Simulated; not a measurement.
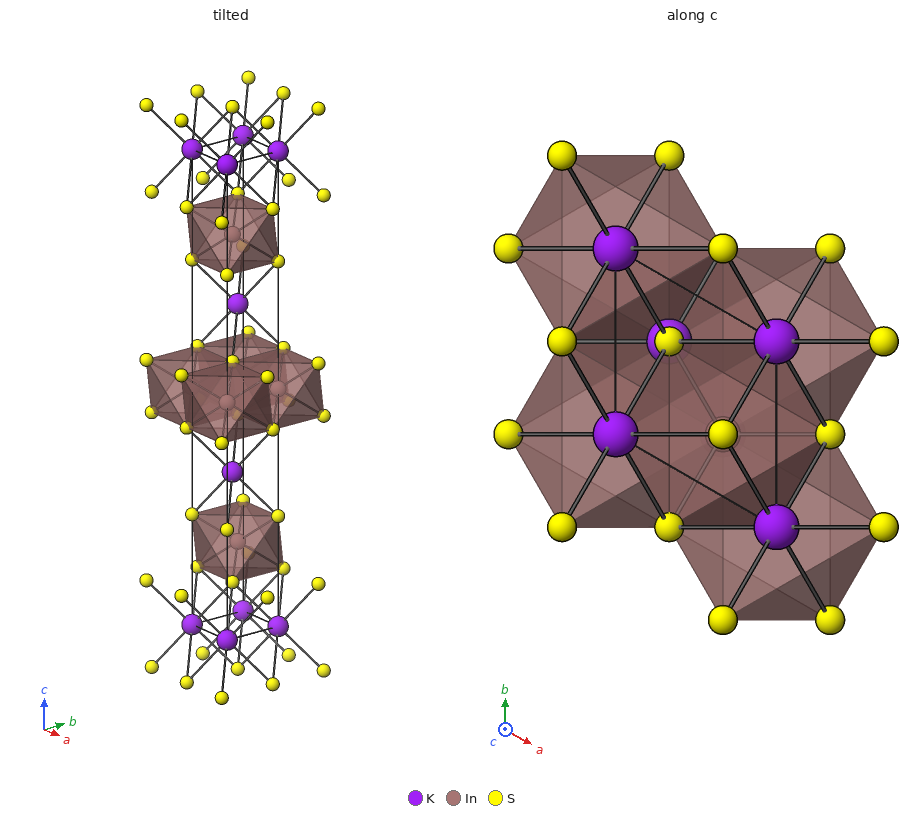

View slightly off an axis and along the c axis, drawn as a polyhedral model. Atoms at the boundary of the conventional unit cell (the box) are drawn once for each face, edge or corner they touch. Some atoms of the next cells are drawn as well.

KInS2, α-NaFeO₂ type, space group R-3m (No. 166), a = 3.900 Å, b = 3.900 Å, c = 21.856 Å, α = 90.00°, β = 90.00°, γ = 120.00°. Its origin is a structure type filled with these elements by a generator (whether the compound takes this form wasn't checked). Earlier steps of the study may have refined or changed the cell and positions. It was run through an electronic-structure code as a DFT input.

This one geometry was computed with an electronic-structure code (DFT, plane waves, PAW) at four levels of theory: PBE with spin-orbit coupling, LDA, r2SCAN and PBE. It was relaxed beforehand with r2SCAN.

**Which level gives the highest pressure at this volume, and what does that say about its equilibrium volume?**

Highest: PBE with spin-orbit coupling (1.5 GPa) and PBE (1.5 GPa), which points to the largest equilibrium volume. Lowest, with the smallest volume: LDA (-3.0 GPa). Levels within 0.5 GPa of each other can't be told apart.

**How does the band gap change with the level of theory?**

LDA: a gap of 1.68 eV, indirect; PBE with spin-orbit coupling: a gap of 1.97 eV, indirect; PBE: a gap of 1.98 eV, indirect; r2SCAN: a gap of 2.50 eV, indirect.

**Collect the results in a table.**

| level | cutoff (eV) | k-mesh of the run's cell | gap (eV) | pressure (GPa) |
| --- | --- | --- | --- | --- |
| PBE with spin-orbit coupling | 420 | 8×8×8 | 1.97 | 1.5 |
| LDA | 420 | 8×8×8 | 1.68 | -3.0 |
| r2SCAN | 500 | 8×8×8 | 2.50 | 0.0 |
| PBE | 420 | 8×8×8 | 1.98 | 1.5 |

Gaps are taken on the k-mesh, the band path or extra points of each run.

Cost: 4 timed runs behind this (inputs of 4 atoms) took 6.6 to 37 s of wall time each, on 2 threads of Intel Xeon Platinum 8259CL (Skylake/Cascade Lake). For example: PBE band structure, 6.6 s; LDA single point, 7.5 s; r2SCAN single point, 11 s. Launch command: `dft run input.yaml --threads 2 --pin off --max-ram 2211MiB --backend cpu --events-out ev --progress --plain --runs-dir out`. Each time covers all that its run computed. The hosts were shared, so the times are rough. The program was a development build.
